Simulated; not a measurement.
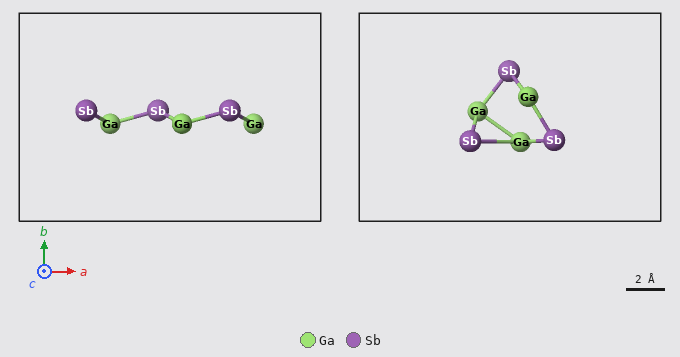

Two geometries of a wire of composition GaSb, drawn at one scale. One is the start of a relaxation, the other its converged end. The picture is a ball-and-stick view of the 2 repeat of the cell, with the vacuum cut short, seen along the c axis.

The calculation used DFT PBE, scalar-relativistic, plane waves, PAW. Set-up: plane-wave cutoff 420 eV; k-point mesh 1 × 1 × 12; occupations gaussian; smearing width 0.05 eV; no spin polarisation; cell relaxed at fixed a, b, alpha, beta, gamma; force threshold 0.02 eV/Å; at most 45 steps.

Which geometry has the lower energy?

Answer. The right one is the relaxed one. Case: zigzag ribbon, 3 formula units a period. A Ga atom moves most relative to the centre of the atoms: 3.98 Å. Largest moves by element: Ga 3.98 Å, Sb 2.83 Å. Along the periodic axis the drawn cell goes c 8.751 → 8.241 Å (−5.8 %). Some distances before and after: Ga–Sb 9.135 → 3.360 Å, Ga–Ga 7.579 → 2.777 Å, Ga–Sb 2.621 → 2.726 Å, Ga–Sb 2.621 → 2.696 Å. New near contacts form, among them: Ga–Ga (7.58 → 2.78 Å). Among the angles between lasting bonds that change: Ga–Sb–Ga 113.2° → 72.2°, Ga–Sb–Ga 113.2° → 80.2°, Sb–Ga–Sb 113.2° → 129.2°. The energy falls by 1.267 eV per cell of the calculation in 32 accepted moves (34 points after the start). The largest force component goes from 0.37 to 0.0079 eV/Å. The line search rejected the trial step at point 22 of the run, counted from 0. The SCF was repeated once at an unchanged geometry on a basis and grid sized afresh for the cell, which shifted the energy by 2.2 meV per cell of the calculation at most. Cost: 5.2 min on 4 threads of Arm Neoverse V2, with other jobs on the host, peak memory 1.3 GiB.

Limits of the set-up: the k-point mesh may be coarse for a cell with partly filled bands.
